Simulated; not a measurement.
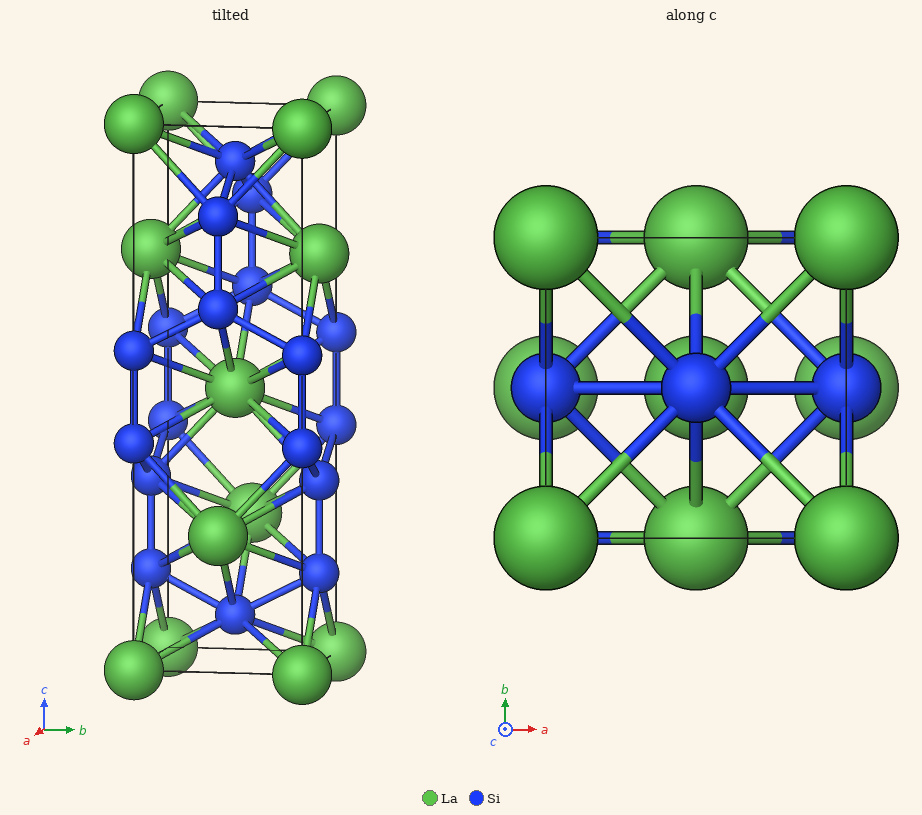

A ball-and-stick picture of a crystal structure, seen slightly off an axis and along the c axis. The parallelepiped is the conventional unit cell.

LaSi₂, space group I4_1/amd (No. 141), a = 4.331 Å, b = 4.331 Å, c = 13.911 Å, α = 90.00°, β = 90.00°, γ = 90.00°. The structure comes from a structure type known for this compound. Earlier steps of the study may have refined or changed the cell and positions. It went into a calculation with the program.

This one geometry was computed with an electronic-structure code (DFT, plane waves, PAW) at four levels of theory: r2SCAN, PBEsol, PBE with spin-orbit coupling and LDA.

Q: Which level gives the highest pressure at this volume, and what does that say about its equilibrium volume?

A: Highest: r2SCAN (0.1 GPa) and PBE with spin-orbit coupling (0.0 GPa), which points to the largest equilibrium volume. Lowest, with the smallest volume: LDA (-4.3 GPa). Levels within 0.5 GPa of each other can't be told apart.

Q: How does the band gap change with the level of theory?

A: All levels give a metal.

Q: Collect the results in a table.

A:
| level | cutoff (eV) | k-mesh of the run's cell | gap (eV) | pressure (GPa) |
| --- | --- | --- | --- | --- |
| r2SCAN | 500 | 10×10×10 | metal | 0.1 |
| PBEsol | 420 | 10×10×10 | metal | -2.7 |
| PBE with spin-orbit coupling | 420 | 10×10×10 | metal | 0.0 |
| LDA | 420 | 10×10×10 | metal | -4.3 |

Gaps are taken on the k-mesh or band path of each run.

Wall time of the runs with 6 atoms in the input: LDA single point, 5.4 s; PBEsol single point, 5.8 s; r2SCAN single point, 15 s; PBE single point with spin-orbit coupling, 47 s. They ran on 4 threads of Intel Xeon Platinum 8488C (Sapphire Rapids). The times give a sense of scale, and aren't a controlled comparison. The hosts were shared, so the times are rough. The program was a development build.
